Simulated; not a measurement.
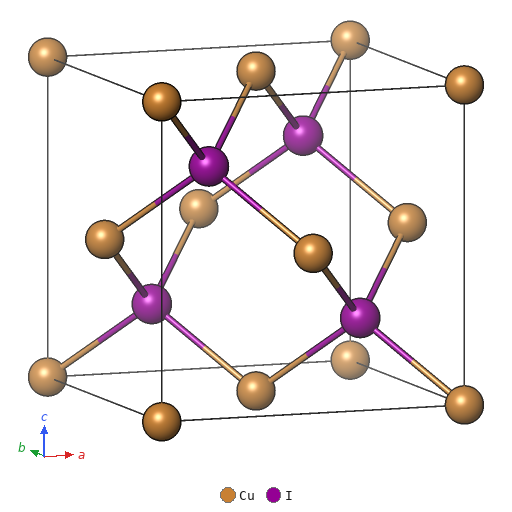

System: CuI, space group F-43m (No. 216) (cell built by us, not taken from a database). The picture shows the conventional cell.

The given structure:
```yaml
crystal:
  lattice:
    - [0.00000, 3.03952, 3.03952]
    - [3.03952, 0.00000, 3.03952]
    - [3.03952, 3.03952, 0.00000]
  atoms:
    - { symbol: Cu, position: [0.00000, 0.00000, 0.00000] }
    - { symbol: I, position: [0.25000, 0.25000, 0.25000] }
```

Input of one of the runs behind the figure:
```
crystal:
  lattice:
    - [0.0, 3.0395165369, 3.0395165369]
    - [3.0395165369, 0.0, 3.0395165369]
    - [3.0395165369, 3.0395165369, 0.0]
  atoms:
    - { symbol: Cu, position: [0.0, 0.0, 0.0] }
    - { symbol: I, position: [0.25, 0.25, 0.25] }
kpoints:
  mp_grid: { grid: [12, 12, 12] }
  band_path:
    path:
      - [0.0, 0.0, 0.0]
      - [-0.5, -0.5, 0.0]
      - [-0.375, -0.375, 0.25]
      - [-0.375, 0.0, 0.375]
      - [0.0, 0.0, 0.0]
      - [0.0, 0.0, 0.5]
      - [-0.5, -0.25, 0.25]
      - [-0.5, -0.5, 0.0]
    npoints: 8
scf:
  occupations: { method: fermi_dirac, width: 0.05 }
hamiltonian:
  xc: pbe
  pseudopotentials: { kind: paw }
output:
  forces: true
  stress: true
  eigenvalues: true
  efg: { contact_densities: true }
  populations: true
  bader: true
  dos: { projected: true, de: 0.2, e_range: [-14, 8] }
```

Command:
```bash
dft run input.yaml --threads 1 --pin off --max-ram 2048MiB --backend cpu --events-out ev --progress --plain --runs-dir out
```

Method: periodic Kohn-Sham DFT of a crystal at fixed atoms, scaled to the stated factor times the given cell; pressure positive in compression. Level: PBE.

- method: frozen-core PAW
- relativity: scalar
- k mesh: 12×12×12
- occupations: Fermi–Dirac
- smearing width: 0.05 eV
- wave cutoff: 420 eV
- PAW set: soft_2

V(given) is 28.08 Å³/atom.

Predict the pressure against V/V(given). The V/V(given) takes the values 0.941, 0.980, 1.000, 1.020, 1.060.

The pressure falls from 2.804 GPa at V/V(given) 0.941 to −1.951 GPa at 1.060, and changes sign near 1.000. The volume at zero pressure from a fit of the pressures is 28.1 Å³/atom. The bulk modulus from that fit is 39.4 GPa.

| V/V(given) | pressure (GPa) |
| --- | --- |
| 0.941 | 2.804 |
| 0.980 | 0.827 |
| 1.000 | −0.003 |
| 1.020 | −0.735 |
| 1.060 | −1.951 |

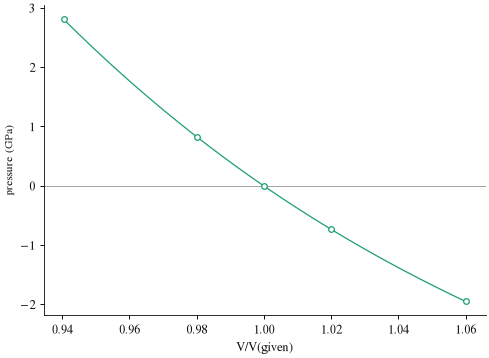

Keep in mind: no spin-orbit coupling on heavy atoms.

Time and hardware: 5 timed runs behind this (inputs of 2 atoms) needed 9 to 25 s of wall time each (median 9.2 s), on one thread (processor not recorded). The program was a development build.
